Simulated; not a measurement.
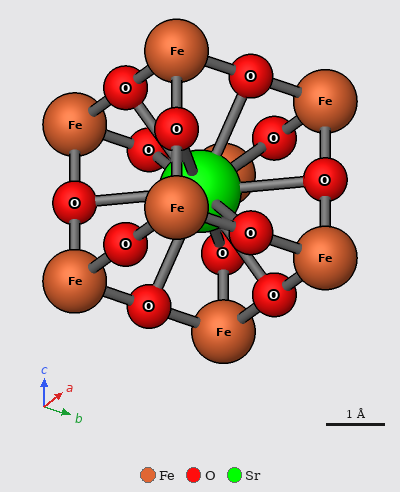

Fig. 1: The input geometry (ball-and-stick view of the cell of the calculation, seen at an oblique angle).

Run report: SrFeO$_{3}$, geometry relaxation (part 1 of 2)

System: SrFeO$_{3}$ (Pm-3m, 5 atoms in the cell).
Method: DFT, PBEsol, plane waves, PAW, spin-polarised.

The structure is a generated one, with these elements put on the sites of a known structure type; it need not be a known phase. Some settings of this run were made unusual or wrong on purpose.

Input file
```yaml
crystal:
  lattice:
    - [3.12765608, 0.0, 0.0]
    - [0.0, 3.12765608, 0.0]
    - [0.0, 0.0, 3.12765608]
  atoms:
    - { symbol: Fe, position: [0.0, 0.0, 0.0], spin: 2.8 }
    - { symbol: O, position: [0.5, 0.0, 0.0] }
    - { symbol: O, position: [0.0, 0.5, 0.0] }
    - { symbol: O, position: [0.0, 0.0, 0.5] }
    - { symbol: Sr, position: [0.5, 0.5, 0.5] }
kpoints:
  mp_grid: { grid: [5, 5, 5], shift: [0, 0, 0] }
magnetization:
  spin_polarized: true
scf:
  occupations: { method: fermi_dirac, width: 0.0196 }
  max_iter: 100
hamiltonian:
  pseudopotentials: { kind: paw }
  xc: pbesol
basis:
  ecutwfc: 420
output:
  forces: true
  stress: true
  eigenvalues: true
relax:
  max_steps: 40
  cell: {}
```

Launched with:
```bash
dft run input.yaml --threads 1 --pin off --max-ram 2560MiB --backend cpu --events-out ev --progress --plain --runs-dir out
```

The program's output
```
The last accepted step is kept in [file] (removed where the run ends without a failure and the disk answers)
Engine: dft, aarch64-unknown-linux-gnu
Pseudopotentials: kind: paw
Pseudopotential: Fe, paw, valence charge 16, recommended cutoff 420 eV (normal), Fe.paw
Pseudopotential: O, paw, valence charge 6, recommended cutoff 420 eV (normal), O.paw
Pseudopotential: Sr, paw, valence charge 10, recommended cutoff 420 eV (normal), Sr.paw
Functional definition: PBEsol
  exchange = pbesol_x
  correlation = pbesol_c
Crystal: 5 atoms, lattice volume = 30.595 Å³
Basis set: ecut = 420 eV, 619 PW (Γ), exchange–correlation on 48×48×48 points (8 copies of the dense FFT grid, shifted against one another)
Bands: 29, of which v1, the nominal top of the filled ones, is band 22 counted from 1 (21 counted from 0)
Symmetry: 48 space group operations
Space group: Pm-3m (ITA 221), of the structure as read, at distance tolerance 3.1e-5 Å
Magnetic group: BNS 221.92 (UNI 1594), of the structure as read, at distance tolerance 3.1e-5 Å
k-points: 10 of 125
Non-local potential: Fe, projectors of the file, l = 0: 3, l = 1: 2, l = 2: 3, l = 3: 1
Non-local potential: O, projectors of the file, l = 0: 2, l = 1: 2, l = 2: 1
Non-local potential: Sr, projectors of the file, l = 0: 3, l = 1: 2, l = 2: 2
PAW form: soft (Blöchl's): semilocal exchange-correlation on the pseudo side does not see the compensation charge
PAW frozen core: Fe, regenerated for the run's functional, and the local potential with it (the file was generated under x = pbe(κ = 0.804, μ = 0.2195149727645171), c = pbe(β = 0.06672455060314922))
PAW frozen core: O, regenerated for the run's functional, and the local potential with it (the file was generated under x = pbe(κ = 0.804, μ = 0.2195149727645171), c = pbe(β = 0.06672455060314922))
PAW frozen core: Sr, regenerated for the run's functional, and the local potential with it (the file was generated under x = pbe(κ = 0.804, μ = 0.2195149727645171), c = pbe(β = 0.06672455060314922))
PAW one-centre angular grid: Fe, 590 points (default); XC on 64 Gauss nodes
PAW one-centre angular grid: O, 110 points (default); XC on 64 Gauss nodes
PAW one-centre angular grid: Sr, 110 points (default); XC on 64 Gauss nodes
Initial density: superposition of atomic densities (chi_scale 0.1, normalization cell, long waves kept (reshape's long-wave potential 0.00 eV rms))
Starting moments: Σ|m| = 2.8 μB on 1 of 5 sites
Initial wavefunctions: pseudopotential atomic-orbital guess
Functional: x = pbesol(κ = 0.804, μ = 0.12345679012345678), c = pbesol(β = 0.046)
SCF iter   1: F=—  HF=-9609.750219 eV  |F-HF|=—  |Δ(HF+E_count)|=         —  Δρ=1.41e-1 (↑1.41e-1 ↓8.63e-2)  dr2=1.08e1  dr2_m=4.20e-1  M=2.191 μB ∫|m|=2.247 μB  β_m=0.30  ethr=3.10e-3  ⟨swp⟩=8.6  Hψ=2908  notcnv=0
Mixer restart at iter 1: flushing history
preconditioner: auto → Kerker (q_TF=auto, 2.899 Å⁻¹)  [metal: Δε(μ)=0.033 eV  Ē_g=19.988 eV  σ=0.020 eV  W_gap=0.34  n_scr=18 (ndim 8)  ℏωp=40.3 eV  f_vac=0.000  D(μ)=0.96/eV (n_scr^D=6)]
spin=Collinear: Kerker preconditioning applied to the charge; magnetization (m = ρ↑ − ρ↓) channel mixes plain (no charge-response kernel on spin).
SCF iter   2: F=—  HF=-9605.774224 eV  |F-HF|=—  |Δ(HF+E_count)|=    3.98e0  Δρ=6.34e-2 (↑6.34e-2 ↓3.15e-2)  dr2=1.68e0  dr2_m=1.83e-1  M=2.224 μB ∫|m|=2.284 μB  β_m=0.39  ethr=3.10e-3  ⟨swp⟩=3.1  Hψ=1239  notcnv=0  defer=37
preconditioner: auto → Resta (q_TF=auto, 2.899 Å⁻¹)  ε∞=5.4  [insulator: Δε(μ)=0.285 eV  Ē_g=19.259 eV  σ=0.020 eV  W_gap=1.00  n_scr=18 (ndim 8)  ℏωp=40.3 eV  f_vac=0.000  D(μ)=0.01/eV (n_scr^D=0)  ε∞_Penn≈5.4]
spin=Collinear: Resta preconditioning applied to the charge; magnetization (m = ρ↑ − ρ↓) channel mixes plain (no charge-response kernel on spin).
SCF iter   3: F=—  HF=-9608.309579 eV  |F-HF|=—  |Δ(HF+E_count)|=    2.54e0  Δρ=3.44e-2 (↑2.45e-2 ↓3.44e-2)  dr2=2.99e-1  dr2_m=1.19e-1  M=2.224 μB ∫|m|=2.270 μB  β_m=0.70  ethr=3.10e-3  ⟨swp⟩=2.5  Hψ=970  notcnv=0  defer=38
SCF iter   4: F=—  HF=-9611.161126 eV  |F-HF|=—  |Δ(HF+E_count)|=         —  Δρ=5.15e-2 (↑1.99e-2 ↓5.15e-2)  dr2=3.36e-1  dr2_m=3.44e-1  M=1.840 μB ∫|m|=1.860 μB  β_m=0.70  ethr=6.80e-4  ⟨swp⟩=3.0  Hψ=1196  notcnv=0  defer=38
Mixer restart at iter 4: flushing history
SCF iter   5: F=—  HF=-9611.422234 eV  |F-HF|=—  |Δ(HF+E_count)|=   2.61e-1  Δρ=1.98e-2 (↑1.98e-2 ↓1.00e-2)  dr2=3.23e-2  dr2_m=5.01e-2  M=1.840 μB ∫|m|=1.856 μB  β_m=0.79  ethr=6.80e-4  ⟨swp⟩=3.0  Hψ=1302  notcnv=0  defer=36
SCF iter   6: F=—  HF=-9611.433229 eV  |F-HF|=—  |Δ(HF+E_count)|=   1.10e-2  Δρ=1.26e-2 (↑5.36e-3 ↓1.26e-2)  dr2=8.10e-2  dr2_m=4.00e-3  M=1.840 μB ∫|m|=1.855 μB  β_m=0.73  ethr=7.35e-5  ⟨swp⟩=3.2  Hψ=1300  notcnv=0  defer=31
SCF iter   7: F=—  HF=-9611.415234 eV  |F-HF|=—  |Δ(HF+E_count)|=   1.80e-2  Δρ=1.50e-3 (↑1.25e-3 ↓1.50e-3)  dr2=1.01e-3  dr2_m=2.78e-5  M=1.840 μB ∫|m|=1.854 μB  β_m=0.86  ethr=7.35e-5  ⟨swp⟩=3.0  Hψ=1235  notcnv=0  defer=31
SCF iter   8: F=—  HF=-9611.415787 eV  |F-HF|=—  |Δ(HF+E_count)|=   5.52e-4  Δρ=6.66e-4 (↑5.51e-4 ↓6.66e-4)  dr2=2.62e-4  dr2_m=1.80e-6  M=1.840 μB ∫|m|=1.854 μB  β_m=0.93  ethr=2.30e-6  ⟨swp⟩=2.0  Hψ=967  notcnv=0  defer=31
SCF iter   9: F=—  HF=-9611.415782 eV  |F-HF|=—  |Δ(HF+E_count)|=   4.94e-6  Δρ=1.01e-4 (↑1.01e-4 ↓8.42e-5)  dr2=4.52e-6  dr2_m=7.89e-8  M=1.840 μB ∫|m|=1.854 μB  β_m=0.84  ethr=5.95e-7  ⟨swp⟩=2.0  Hψ=888  notcnv=0  defer=31
SCF iter  10: F=—  HF=-9611.416070 eV  |F-HF|=—  |Δ(HF+E_count)|=   2.89e-4  Δρ=5.88e-5 (↑4.76e-5 ↓5.88e-5)  dr2=2.24e-6  dr2_m=1.49e-8  M=1.840 μB ∫|m|=1.854 μB  β_m=0.92  ethr=1.03e-8  ⟨swp⟩=2.0  Hψ=1026  notcnv=0  defer=31
SCF iter  11: F=—  HF=-9611.416070 eV  |F-HF|=—  |Δ(HF+E_count)|=   6.94e-9  Δρ=5.88e-6 (↑4.20e-6 ↓5.88e-6)  dr2=1.20e-8  dr2_m=1.51e-9  M=1.840 μB ∫|m|=1.854 μB  β_m=0.90  ethr=5.08e-9  ⟨swp⟩=2.3  Hψ=865  notcnv=0  defer=31
SCF iter  12: F=-9611.416070 eV  HF=-9611.416070 eV  |F-HF|=6.36e-9  |Δ(HF+E_count)|=   6.94e-9  Δρ=4.21e-6 (↑2.48e-6 ↓4.21e-6)  dr2=8.36e-9  dr2_m=2.63e-10  M=1.840 μB ∫|m|=1.854 μB  ethr=2.74e-11  ⟨swp⟩=7.5  Hψ=2270  notcnv=0
SCF 1 converged in 12 iterations: F = -9611.416070 eV  dr2 = 8.36e-9
  greatest PAW one-centre occupation: 1.004 electrons in one spin orbital (limit 2), on the Fe atom at site 0 (counted from 0), in its partial waves of l = 1
relax step   1: F+E_penalty+E_count = -9611.41607022 eV  Δ(F+E_penalty+E_count) = +0.000e0 eV  max|allowed force component| = 1.454e-29 eV/Å  Δτ_max = 0.0000 Å  P = +348.452 GPa  Ω = 30.595 Å³  (12 SCF iters, dr2 threshold 1.00e-7 eV, accepted)
Crystal: 5 atoms, lattice volume = 35.292 Å³
Basis set: ecut = 420 eV, 739 PW (Γ), exchange–correlation on 48×48×48 points (8 copies of the dense FFT grid, shifted against one another)
Initial density: handed on by an earlier stage of this run
Starting moments: Σ|m| = 2.8 μB on 1 of 5 sites; this step starts from the density that it was given
Initial wavefunctions: those handed on with the density
iter 1 solved again at ethr=2.25e-3 eV; its pass at ethr=3.10e-3 eV (dr2=9.88e-1 eV) is discarded
SCF iter   1: F=—  HF=-9618.061320 eV  |F-HF|=—  |Δ(HF+E_count)|=         —  Δρ=3.23e-2 (↑3.23e-2 ↓3.13e-2)  dr2=9.95e-1  dr2_m=1.10e-2  M=1.840 μB ∫|m|=1.869 μB  β_m=0.30  ethr=2.25e-3  ⟨swp⟩=1.0  Hψ=3311  notcnv=0
preconditioner: auto → Resta (q_TF=auto, 2.830 Å⁻¹)  ε∞=5.7  [insulator: Δε(μ)=0.329 eV  Ē_g=17.336 eV  σ=0.020 eV  W_gap=1.00  n_scr=18 (ndim 8)  ℏωp=37.5 eV  f_vac=0.000  D(μ)=0.00/eV (n_scr^D=0)  ε∞_Penn≈5.7]
spin=Collinear: Resta preconditioning applied to the charge; magnetization (m = ρ↑ − ρ↓) channel mixes plain (no charge-response kernel on spin).
SCF iter   2: F=—  HF=-9618.328065 eV  |F-HF|=—  |Δ(HF+E_count)|=   2.67e-1  Δρ=1.46e-2 (↑1.46e-2 ↓1.18e-2)  dr2=1.39e-1  dr2_m=7.92e-3  M=1.840 μB ∫|m|=1.867 μB  β_m=0.37  ethr=2.25e-3  ⟨swp⟩=3.0  Hψ=862  notcnv=0
SCF iter   3: F=—  HF=-9618.706569 eV  |F-HF|=—  |Δ(HF+E_count)|=   3.79e-1  Δρ=7.09e-3 (↑5.28e-3 ↓7.09e-3)  dr2=1.89e-2  dr2_m=5.34e-3  M=1.840 μB ∫|m|=1.868 μB  β_m=0.56  ethr=3.16e-4  ⟨swp⟩=2.5  Hψ=1065  notcnv=0  defer=39
SCF iter   4: F=—  HF=-9618.910649 eV  |F-HF|=—  |Δ(HF+E_count)|=   2.04e-1  Δρ=6.97e-3 (↑2.42e-3 ↓6.97e-3)  dr2=2.71e-2  dr2_m=2.37e-3  M=1.840 μB ∫|m|=1.868 μB  β_m=0.78  ethr=4.29e-5  ⟨swp⟩=2.8  Hψ=1130  notcnv=0  defer=39
SCF iter   5: F=—  HF=-9618.943386 eV  |F-HF|=—  |Δ(HF+E_count)|=   3.27e-2  Δρ=3.11e-3 (↑2.49e-3 ↓3.11e-3)  dr2=6.15e-3  dr2_m=9.60e-5  M=1.840 μB ∫|m|=1.869 μB  β_m=0.77  ethr=4.29e-5  ⟨swp⟩=3.0  Hψ=1244  notcnv=0  defer=39
SCF iter   6: F=—  HF=-9618.947132 eV  |F-HF|=—  |Δ(HF+E_count)|=   3.75e-3  Δρ=1.16e-3 (↑9.12e-4 ↓1.16e-3)  dr2=8.47e-4  dr2_m=1.12e-5  M=1.840 μB ∫|m|=1.869 μB  β_m=0.89  ethr=1.40e-5  ⟨swp⟩=2.5  Hψ=1068  notcnv=0  defer=42
SCF iter   7: F=—  HF=-9618.947437 eV  |F-HF|=—  |Δ(HF+E_count)|=   3.05e-4  Δρ=1.00e-4 (↑7.26e-5 ↓1.00e-4)  dr2=4.95e-6  dr2_m=2.28e-7  M=1.840 μB ∫|m|=1.869 μB  β_m=0.94  ethr=1.92e-6  ⟨swp⟩=2.0  Hψ=1092  notcnv=0  defer=42
SCF iter   8: F=—  HF=-9618.947540 eV  |F-HF|=—  |Δ(HF+E_count)|=   1.03e-4  Δρ=1.16e-5 (↑1.04e-5 ↓1.16e-5)  dr2=1.27e-7  dr2_m=7.13e-10  M=1.840 μB ∫|m|=1.869 μB  β_m=0.97  ethr=1.13e-8  ⟨swp⟩=2.0  Hψ=1016  notcnv=0  defer=42
SCF iter   9: F=-9618.947540 eV  HF=-9618.947540 eV  |F-HF|=5.22e-8  |Δ(HF+E_count)|=   1.21e-7  Δρ=9.28e-6 (↑5.83e-6 ↓9.28e-6)  dr2=6.01e-8  dr2_m=1.33e-9  M=1.840 μB ∫|m|=1.869 μB  ethr=2.88e-10  ⟨swp⟩=7.8  Hψ=2498  notcnv=0
SCF 2 converged in 9 iterations: F = -9618.947540 eV  dr2 = 6.01e-8
  greatest PAW one-centre occupation: 1.002 electrons in one spin orbital (limit 2), on the Fe atom at site 0 (counted from 0), in its partial waves of l = 1
relax step   2: F+E_penalty+E_count = -9618.94754022 eV  Δ(F+E_penalty+E_count) = -7.531e0 eV  max|allowed force component| = 2.261e-30 eV/Å  Δτ_max = 0.0000 Å  P = +183.514 GPa  Ω = 35.292 Å³  energy of the carried Pulay correction = -3.697e-2 eV  (9 SCF iters, dr2 threshold 5.00e-7 eV, accepted)
[... from here on the SCF iterations and repeated set-up lines of each step are left out, up to the last step ...]
SCF 3 converged in 9 iterations: F = -9623.028549 eV  dr2 = 1.83e-9
relax step   3: F+E_penalty+E_count = -9623.02854903 eV  Δ(F+E_penalty+E_count) = -4.081e0 eV  max|allowed force component| = 4.825e-30 eV/Å  Δτ_max = 0.0000 Å  P = +81.145 GPa  Ω = 40.446 Å³  energy of the carried Pulay correction = -7.197e-2 eV  (9 SCF iters, dr2 threshold 5.00e-7 eV, accepted)
SCF 4 converged in 12 iterations: F = -9624.594402 eV  dr2 = 5.84e-9
relax step   4: F+E_penalty+E_count = -9624.59440224 eV  Δ(F+E_penalty+E_count) = -1.566e0 eV  max|allowed force component| = 2.275e-30 eV/Å  Δτ_max = 0.0000 Å  P = +20.301 GPa  Ω = 45.720 Å³  energy of the carried Pulay correction = -1.030e-1 eV  (12 SCF iters, dr2 threshold 5.00e-7 eV, accepted)
SCF 5 converged in 11 iterations: F = -9624.691040 eV  dr2 = 8.72e-9
relax step   5: F+E_penalty+E_count = -9624.69103990 eV  Δ(F+E_penalty+E_count) = -9.664e-2 eV  max|allowed force component| = 2.419e-29 eV/Å  Δτ_max = 0.0000 Å  P = -6.732 GPa  Ω = 48.537 Å³  energy of the carried Pulay correction = -1.179e-1 eV  (11 SCF iters, dr2 threshold 5.00e-7 eV, accepted)
SCF 6 converged in 9 iterations: F = -9624.711014 eV  dr2 = 2.94e-7
relax step   6: F+E_penalty+E_count = -9624.71101447 eV  Δ(F+E_penalty+E_count) = -1.997e-2 eV  max|allowed force component| = 1.959e-30 eV/Å  Δτ_max = 0.0000 Å  P = -0.230 GPa  Ω = 47.804 Å³  energy of the carried Pulay correction = -1.141e-1 eV  (9 SCF iters, dr2 threshold 5.00e-7 eV, accepted)
SCF 7 converged in 6 iterations: F = -9624.711165 eV  dr2 = 8.60e-9
relax step   7: F+E_penalty+E_count = -9624.71116530 eV  Δ(F+E_penalty+E_count) = -1.508e-4 eV  max|allowed force component| = 8.520e-30 eV/Å  Δτ_max = 0.0000 Å  P = +0.007 GPa  Ω = 47.778 Å³  energy of the carried Pulay correction = -1.140e-1 eV  (6 SCF iters, dr2 threshold 1.32e-7 eV, accepted)
SCF 8 converged in 13 iterations: F = -9625.936051 eV  dr2 = 1.10e-12
relax step   8: F+E_penalty+E_count = -9625.93605149 eV  Δ(F+E_penalty+E_count) = -1.225e0 eV  max|allowed force component| = 2.669e-30 eV/Å  Δτ_max = 0.0000 Å  P = +28.042 GPa  Ω = 47.778 Å³  stress off target by 2.80e1 GPa  SCF on the basis re-selected at this cell (its energy is not comparable with the rows above)  (13 SCF iters)
SCF 9 converged in 8 iterations: F = -9626.335661 eV  dr2 = 1.37e-7
relax step   9: F+E_penalty+E_count = -9626.33566088 eV  Δ(F+E_penalty+E_count) = -3.996e-1 eV  max|allowed force component| = 4.036e-30 eV/Å  Δτ_max = 0.0000 Å  P = +7.012 GPa  Ω = 51.894 Å³  energy of the carried Pulay correction = -3.421e-2 eV  (8 SCF iters, dr2 threshold 5.00e-7 eV, accepted)
SCF 10 converged in 9 iterations: F = -9626.354373 eV  dr2 = 1.05e-7
relax step  10: F+E_penalty+E_count = -9626.35437265 eV  Δ(F+E_penalty+E_count) = -1.871e-2 eV  max|allowed force component| = 3.984e-30 eV/Å  Δτ_max = 0.0000 Å  P = +0.967 GPa  Ω = 53.428 Å³  energy of the carried Pulay correction = -5.310e-2 eV  (9 SCF iters, dr2 threshold 5.00e-7 eV, accepted)
SCF 11 converged in 7 iterations: F = -9626.351719 eV  dr2 = 3.36e-7
relax step  11: F+E_penalty+E_count = -9626.35171884 eV  Δ(F+E_penalty+E_count) = +2.654e-3 eV  max|allowed force component| = 1.124e-29 eV/Å  Δτ_max = 0.0000 Å  P = -0.032 GPa  Ω = 53.681 Å³  energy of the carried Pulay correction = -5.649e-2 eV  (7 SCF iters, dr2 threshold 5.00e-7 eV, accepted)
SCF 12 converged in 11 iterations: F = -9626.412859 eV  dr2 = 4.12e-13
relax step  12: F+E_penalty+E_count = -9626.41285855 eV  Δ(F+E_penalty+E_count) = -6.114e-2 eV  max|allowed force component| = 9.729e-30 eV/Å  Δτ_max = 0.0000 Å  P = +0.348 GPa  Ω = 53.681 Å³  stress off target by 3.48e-1 GPa  SCF on the basis re-selected at this cell (its energy is not comparable with the rows above)  (11 SCF iters)
SCF 13 converged in 7 iterations: F = -9626.412540 eV  dr2 = 1.16e-8
relax step  13: F+E_penalty+E_count = -9626.41253985 eV  Δ(F+E_penalty+E_count) = +3.187e-4 eV  max|allowed force component| = 3.275e-30 eV/Å  Δτ_max = 0.0000 Å  P = +0.047 GPa  Ω = 53.768 Å³  energy of the carried Pulay correction = -4.254e-4 eV  (7 SCF iters, dr2 threshold 3.02e-7 eV, accepted)
SCF 14 converged in 9 iterations: F = -9626.412990 eV  dr2 = 1.30e-11
relax step  14: F+E_penalty+E_count = -9626.41298974 eV  Δ(F+E_penalty+E_count) = -4.499e-4 eV  max|allowed force component| = 2.524e-30 eV/Å  Δτ_max = 0.0000 Å  P = +0.051 GPa  Ω = 53.768 Å³  stress off target by 5.12e-2 GPa  SCF on the basis re-selected at this cell (its energy is not comparable with the rows above)  (9 SCF iters)
SCF 15 converged in 7 iterations: F = -9626.412923 eV  dr2 = 5.02e-10
relax step  15: F+E_penalty+E_count = -9626.41292289 eV  Δ(F+E_penalty+E_count) = +6.685e-5 eV  max|allowed force component| = 4.639e-30 eV/Å  Δτ_max = 0.0000 Å  P = +0.002 GPa  Ω = 53.782 Å³  energy of the carried Pulay correction = -6.922e-5 eV  (7 SCF iters, dr2 threshold 6.54e-9 eV, accepted)
iter 1 solved again at ethr=3.87e-6 eV; its pass at ethr=3.10e-3 eV (dr2=1.70e-3 eV) is discarded
SCF iter   1: F=—  HF=-9626.412920 eV  |F-HF|=—  |Δ(HF+E_count)|=         —  Δρ=1.78e-6 (↑1.78e-6 ↓1.57e-6)  dr2=1.59e-9  dr2_m=4.33e-10  M=3.088 μB ∫|m|=3.197 μB  β_m=0.65  ethr=3.87e-6  ⟨swp⟩=3.1  Hψ=4250  notcnv=0
eigensolver tolerance schedule: the retry pair's looser diagonalisation over-reported the residual by 1071074.83 of it (diagonalisation noise at an unbounded share of the residual, at the tolerance the schedule requests for it); recorded, not acted on — ethr = c·dr2/N_el stays at c = 1.0e-1
spin=Collinear: Resta preconditioning applied to the charge; magnetization (m = ρ↑ − ρ↓) channel mixes plain (no charge-response kernel on spin).
SCF iter   2: F=—  HF=-9626.412923 eV  |F-HF|=—  |Δ(HF+E_count)|=   3.30e-6  Δρ=1.33e-6 (↑1.33e-6 ↓1.06e-6)  dr2=1.26e-9  dr2_m=1.42e-10  M=3.088 μB ∫|m|=3.197 μB  β_m=0.34  ethr=3.61e-12  ⟨swp⟩=5.1  Hψ=2067  notcnv=0
SCF iter   3: F=—  HF=-9626.412923 eV  |F-HF|=—  |Δ(HF+E_count)|=  2.20e-10  Δρ=7.11e-7 (↑7.11e-7 ↓5.93e-7)  dr2=3.24e-10  dr2_m=5.42e-11  M=3.088 μB ∫|m|=3.197 μB  β_m=0.41  ethr=2.87e-12  ⟨swp⟩=2.2  Hψ=815  notcnv=0
SCF iter   4: F=—  HF=-9626.412923 eV  |F-HF|=—  |Δ(HF+E_count)|=  5.46e-11  Δρ=3.70e-7 (↑3.70e-7 ↓3.48e-7)  dr2=8.51e-11  dr2_m=2.03e-11  M=3.088 μB ∫|m|=3.197 μB  β_m=0.70  ethr=1.00e-12  ⟨swp⟩=1.7  Hψ=649  notcnv=0
SCF iter   5: F=—  HF=-9626.412923 eV  |F-HF|=—  |Δ(HF+E_count)|=  3.64e-12  Δρ=4.22e-8 (↑3.21e-8 ↓4.22e-8)  dr2=2.44e-12  dr2_m=3.16e-13  M=3.088 μB ∫|m|=3.197 μB  β_m=0.85  ethr=1.00e-12  ⟨swp⟩=1.6  Hψ=665  notcnv=0
SCF iter   6: F=-9626.412923 eV  HF=-9626.412923 eV  |F-HF|=0.00e0  |Δ(HF+E_count)|=  1.82e-12  Δρ=2.47e-8 (↑1.01e-8 ↓2.47e-8)  dr2=9.38e-13  dr2_m=5.64e-14  M=3.088 μB ∫|m|=3.197 μB  ethr=1.00e-12  ⟨swp⟩=3.0  Hψ=1796  notcnv=0
SCF 16 converged in 6 iterations: F = -9626.412923 eV  dr2 = 9.38e-13
relax step  16: F+E_penalty+E_count = -9626.41292289 eV  Δ(F+E_penalty+E_count) = -3.820e-10 eV  max|allowed force component| = 3.340e-30 eV/Å  Δτ_max = 0.0000 Å  P = +0.002 GPa  Ω = 53.782 Å³  stress off target by 2.48e-3 GPa  SCF on the basis re-selected at this cell (its energy is not comparable with the rows above)  (6 SCF iters)
```

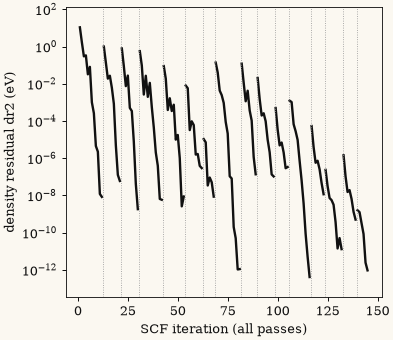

Fig. 2: Convergence of the self-consistent field: density residual dr2 against the SCF iteration. The dotted lines part the SCF passes of the relaxation: geometry steps, rejected trials and re-solves on a re-selected basis. The 16 passes take 6 to 13 iterations each, 145 in all.

The run behind this (5 atoms in its input) took 40 s of wall time on one thread of Arm Neoverse V1. The host was shared with other jobs. The program was a development build.
